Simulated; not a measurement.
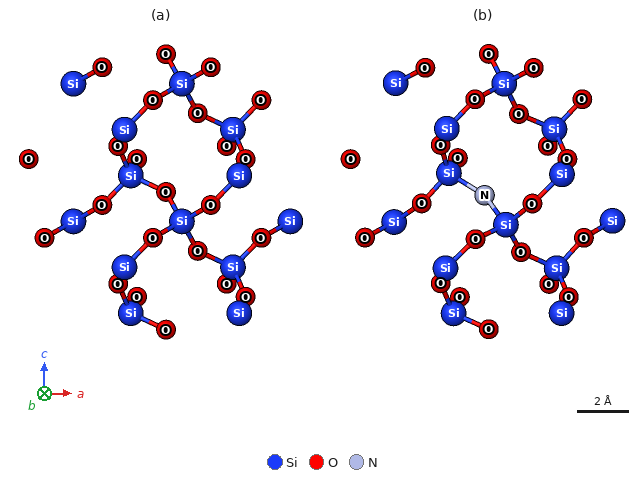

Left: perfect SiO2. Right: the same region with one point defect, after relaxing the atoms in a supercell of 72 sites. A ball-and-stick model of the atoms within 6.0 Å of one point, in a slice 4.2 Å thick across the line of sight, seen along the b axis.

Computed with DFT, PBEsol, PAW, plane waves. (plane-wave cutoff 420 eV; k-point mesh 1 × 1 × 1; mesh shifted by (0.25, 0.25, 0.25); collinear spin) Fermi-Dirac smearing of 0.01 eV. A uniform background neutralises the charged cell. The axes drawn are those of the host's conventional cell.

Question: Which defect is it?

Answer: An oxygen atom is replaced by nitrogen.

The charge state of the cell is +1.

Question: How does the lattice respond?

Answer: In the host the O atom has 2 Si at 1.62 Å; the N atom ends with 2 Si at 1.76 Å. Of the host's atoms, a silicon atom moves furthest from its site, by 0.19 Å. The N atom itself moves about 0.20 Å from where it was put, the exact value depending on how a shift of the host is counted. The cell's net moment is 2.00 μB.

Limits of the set-up: the cell is charged, on a uniform background, and energies carry no finite-size correction.

Run time: the PBEsol relaxation behind this (72 atoms in its input) took 11 s of wall time on one NVIDIA GB300 GPU, with 8 threads of Arm Neoverse V2. The command was `dft run in.yaml --threads 8 --pin off --max-ram 118750MiB --runs-dir r --events-out ev --progress --plain --backend cuda --devices 0,`. The machine was shared, and the program was a development build.
